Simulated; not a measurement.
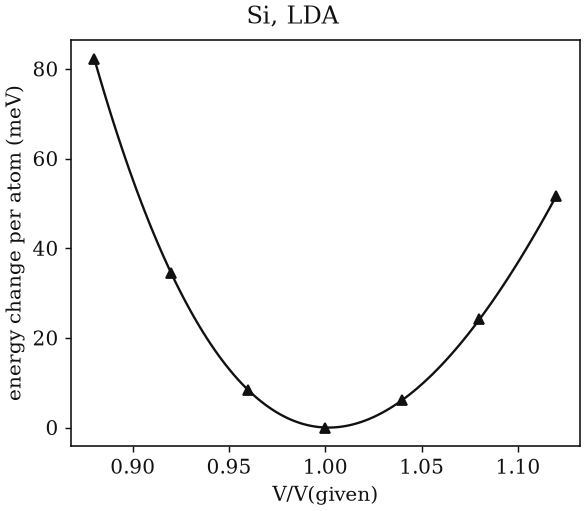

Plotted: energy change per atom against V/V(given) for Si, space group Im-3m (No. 229).

Structure:
```
CELL_PARAMETERS angstrom
-1.52167 1.52167 1.52167
1.52167 -1.52167 1.52167
1.52167 1.52167 -1.52167
ATOMIC_POSITIONS crystal
Si 0.00000 0.00000 0.00000
```

Method: plane-wave DFT, scalar-relativistic PAW made under PBE with cores redone for the functional, no dispersion; the given relaxed cell is scaled uniformly, energy at zero smearing counts from the unscaled cell, pressure at the given Fermi-Dirac smearing is positive in compression. Level: LDA, no spin polarisation.

- wave cutoff: 420 eV
- smearing width: 0.1 eV
- k mesh: 16×16×16

V(given) is 14.09 Å³/atom.

From this curve and the settings, what does the calculation give for the pressure at the same points?

The pressure falls from 17.30 GPa at V/V(given) 0.88 to −8.97 GPa at 1.12, and changes sign near 1.00.

| V/V(given) | pressure (GPa) |
| --- | --- |
| 0.88 | 17.30 |
| 0.92 | 10.34 |
| 0.96 | 4.73 |
| 1.00 | 0.18 |
| 1.04 | −3.53 |
| 1.08 | −6.54 |
| 1.12 | −8.97 |

Run times: 7 timed runs behind this took 0.52 to 0.78 s of wall time each (median 0.77 s), on 2 threads (processor not recorded). The program was a development build.
